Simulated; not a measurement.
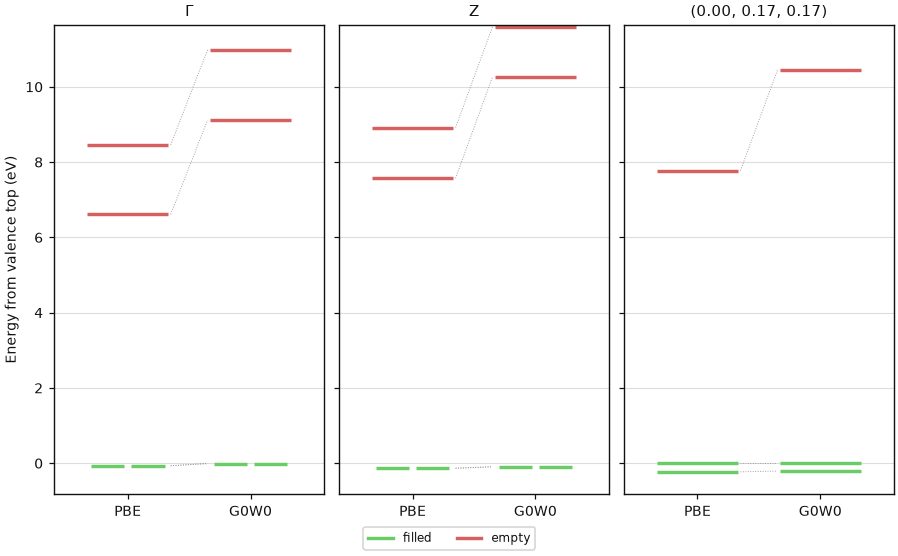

Levels at Γ, Z and (0.00, 0.17, 0.17) in PBE and in G0W0, each set counted from its own valence top. Only the states that were corrected are drawn, so degenerate partners can be missing. In reduced coordinates of the cell that was run, Z is (0.5, 0.5, 0.5).

System: LiAlO$_{2}$, space group R-3m, 4 atoms in the primitive cell, relaxed with r2SCAN; a = 2.797 Å, c = 14.161 Å (hexagonal axes). Starting point: PBE, built-in PAW set, no spin polarisation, no spin-orbit coupling, 6×6×6 k mesh, 420 eV cutoff, fixed occupations. Many-body step: G0W0 with empty bands 51, screening cutoff 80 eV and frequency treatment contour deformation.

Q: What does G0W0 do to the gap?

A: Over the k points that were corrected, the smallest gap goes from 6.61 eV in PBE ((0.00, 0.17, 0.17) to Γ) to 9.12 eV in G0W0 (direct at Γ to within 0.02 eV), a change of +2.51 eV (+38 %).

Q: Is the correction a rigid shift of the empty levels?

A: Counted from the valence top, the lowest empty level moves by +2.51 eV at Γ, +2.69 eV at Z and +2.66 eV at (0.00, 0.17, 0.17); over the 18 points that were corrected the shifts run from +2.35 to +2.92 eV: a spread of 0.57 eV on a mean of 2.64 eV, so one scissor shift doesn't describe this level. The top filled level also moves against the valence top, by −0.20 eV at (0.17, −0.50, −0.17).

Q: What are the quasiparticle weights at the band edges?

A: The quasiparticle weight (renormalisation factor) lies between 0.81 and 0.86 for the top filled and first empty levels.

| k point | PBE direct gap (eV) | G0W0 direct gap (eV) |
| --- | --- | --- |
| Γ | 6.68 | 9.12 |
| Z | 7.70 | 10.35 |
| (0.00, 0.17, 0.17) | 7.77 | 10.43 |

The k mesh is coarse (spacing up to 0.44 Å⁻¹), so the values aren't converged. The cell was built by a generator and needn't be a form met in nature. Bands, cutoffs and mesh are finite, so these values aren't at the basis limit.

Timing: the run behind this (4 atoms in its input) took 82 s of wall time on 2 threads of Intel Xeon Platinum 8259CL (Skylake/Cascade Lake), with a peak memory of 0.39 GiB. Launch command: `dft run input.yaml --threads 2 --pin off --max-ram 3686MiB --backend cpu --events-out ev --progress --plain --runs-dir out`. The host was shared, so the time is rough. The program was a development build.
